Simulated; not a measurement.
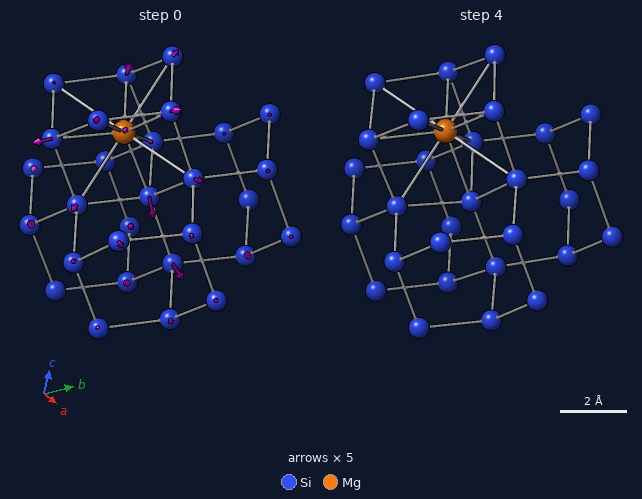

The structure of a defect cell of composition Si$_{128}$Mg before (left) and after (right) a relaxation, at one scale. The purple arrows give the displacements, 5 times their true length.

A ball-and-stick model of the atoms within 5.0 Å of the atom that moves most (axes of the cell of the calculation (origin shifted)), seen slightly off an axis.

The calculation used an electronic-structure code, DFT, PBEsol, PAW, plane waves. Settings: plane-wave cutoff 420 eV; k-point mesh 1 × 1 × 1; mesh shifted by (0.25, 0.25, 0.25); collinear spin; atoms relaxed in a fixed cell; force threshold 0.03 eV/Å; at most 80 steps.

Question: Summarise the run.

Answer: After 4 geometry steps the energy has fallen by 1.555 eV per cell of the calculation. The largest force component goes from 1.3 to 0.022 eV/Å. The largest moves, 0.15 Å, are those of Si atoms. Largest moves by element: Si 0.15 Å, Mg 0.04 Å. The cell stays as it was. Near-neighbour distances that change, for instance: Mg–Si 2.319 → 2.495 Å, Mg–Si 2.342 → 2.497 Å, Mg–Si 2.393 → 2.496 Å, Mg–Si 2.651 → 2.746 Å. Among the angles between lasting bonds that change: Si–Si–Si 108.7° → 114.6°, Si–Si–Si 110.2° → 114.7°, Si–Si–Si 112.0° → 107.9°. The program noted that the starting moments weren't kept.

The run behind this (129 atoms in its input, 3 SCF iterations) took 7.8 s on one NVIDIA GB200 GPU, with 8 threads of Arm Neoverse V2. Command: `dft run in.yaml --threads 8 --pin off --max-ram 118750MiB --runs-dir r --events-out ev --progress --plain --backend cuda --devices 0, --max-vram 170GiB`. The host was shared, and the program was a development build.
